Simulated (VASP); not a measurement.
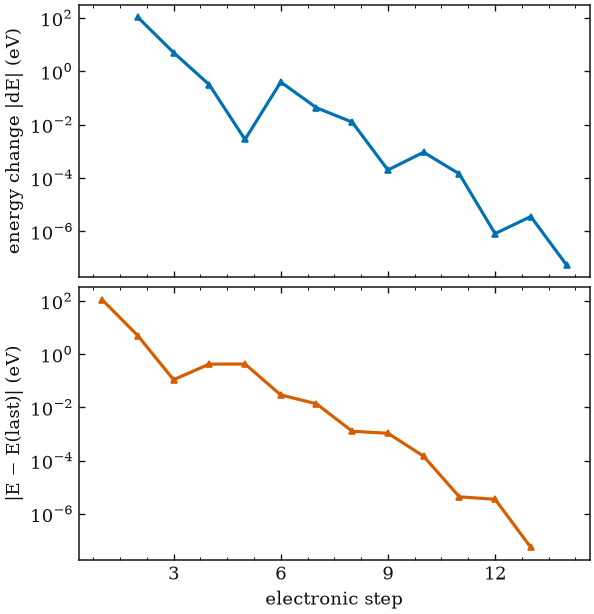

Convergence history. Electronic steps of a calculation: energy change |dE|, distance of the free energy from its last value. CaSe (F-43m, 2 atoms in the cell); DFT, PBE, plane waves, PAW (VASP 6.6.1); cutoff 520 eV, 6×6×6 k-mesh, Fermi–Dirac smearing of 0.02 eV.

It converged, after 14 steps. The energy change falls unevenly and jumps up by a factor of two or more 3 times on the way down, most sharply at step 6 (by a factor of about 100). The jump at step 6 comes where the charge density, held fixed for the first 5 steps, starts to be updated. The energy change starts near 100 and ends near 6 × 10⁻⁸ eV.
